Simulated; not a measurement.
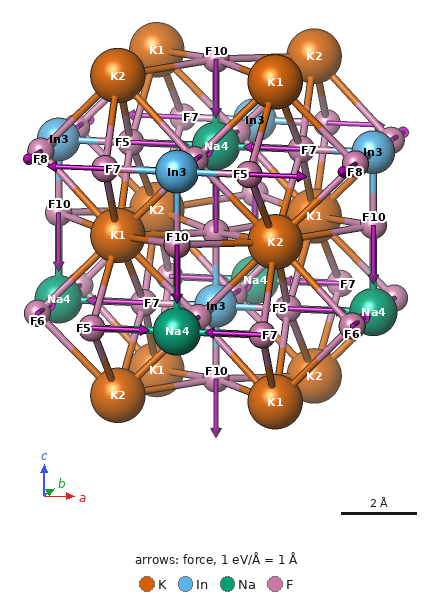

Starting geometry of solid K$_{2}$NaInF$_{6}$ (a generated structure, set up in Fm-3m) with the computed forces as purple arrows. Style: ball-and-stick. Shown: the atoms within 5.8 Å of the atom that moves most (axes of the conventional cell (4 times the calculation's cell)), slightly off an axis. Lengths and directions refer to the drawn axes.

The start is a swapped structure.

These are results of DFT, PAW plane waves, PBEsol, not measurements.

Input
```yaml
crystal:
  lattice:
    - [0.0, 4.373682, 4.373682]
    - [4.373682, 0.0, 4.373682]
    - [4.373682, 4.373682, 0.0]
  atoms:
    - { symbol: K, position: [0.25, 0.25, 0.25] }
    - { symbol: K, position: [0.75, 0.75, 0.75] }
    - { symbol: In, position: [0.0, 0.0, 0.0] }
    - { symbol: Na, position: [0.5, 0.5, 0.5] }
    - { symbol: F, position: [0.771, 0.229, 0.229] }
    - { symbol: F, position: [0.229, 0.771, 0.229] }
    - { symbol: F, position: [0.229, 0.771, 0.771] }
    - { symbol: F, position: [0.771, 0.229, 0.771] }
    - { symbol: F, position: [0.229, 0.229, 0.771] }
    - { symbol: F, position: [0.771, 0.771, 0.229] }
  symmetry: { tolerance: 0.0003 }
kpoints:
  mp_grid: { grid: [6, 6, 6], shift: [0, 0, 0] }
magnetization:
  spin_polarized: false
scf:
  occupations: { method: gaussian, width: 0.0735 }
  lower_state_search: "off"
hamiltonian:
  pseudopotentials: { kind: paw }
  xc: pbesol
basis:
  ecutwfc: 420
  fft_grid_basis: typed
relax:
  max_steps: 80
  cell: { p_target: 0.0 }
output:
  forces: true
  stress: true
  eigenvalues: true
  bader: true
  populations: true
  elf: true
  write_potential: true
  volumetric_format: npy
  dos:
    e_range: [-12, 8]
    de: 0.05
    projected: { site_lists: { F: [F], In: [In], K: [K], Na: [Na] } }
checkpoint:
  read: saved_state
```

Run as
```bash
dft run input.yaml --threads 2 --pin off --max-ram 2560MiB --backend cpu --events-out ev --progress --plain --runs-dir out
```

Question: What follows when this structure is relaxed?

Answer: It isn't relaxed: the largest force vector, on F atoms, is 1.63 eV/Å. The atoms end up moving mostly along the starting forces (cosine between the two patterns 1.00). After 3 accepted moves (5 points after the start) the energy has fallen by 44.5 meV per atom. The largest force component goes from 1.6 to 0.0077 eV/Å. Pressure: 2.64 GPa at the start and −0.04 GPa at the end. At 2 points the geometry stayed and the basis and grid were re-selected for the new cell (energy shift of 1.9 meV per atom at most each time). The largest moves relative to the cell, 0.11 Å, are those of F5, F6, F7, F8, F9 and F10. F9 goes along +c. K and Na and In stay in place. The volume changes by −5.6 %, with a = b = c 8.747 → 8.582 Å (−1.9 %). Some distances before and after: Na4–F10 2.371 → 2.219 Å, In3–F10 2.003 → 2.072 Å, K1–F10 3.098 → 3.035 Å. Among the angles between lasting bonds that change: K1–F8–K1 173.2° → 177.2°, K1–F8–In3 93.4° → 91.4°, K1–F8–Na4 86.6° → 88.6°. The space group stays Fm-3m (No. 225).

Cost: the run behind this (10 atoms in its input) needed 49 s on 2 threads of Intel Xeon Platinum 8488C (Sapphire Rapids), with a peak memory of 0.6 GiB. The host was shared with other jobs. The program was a development build.
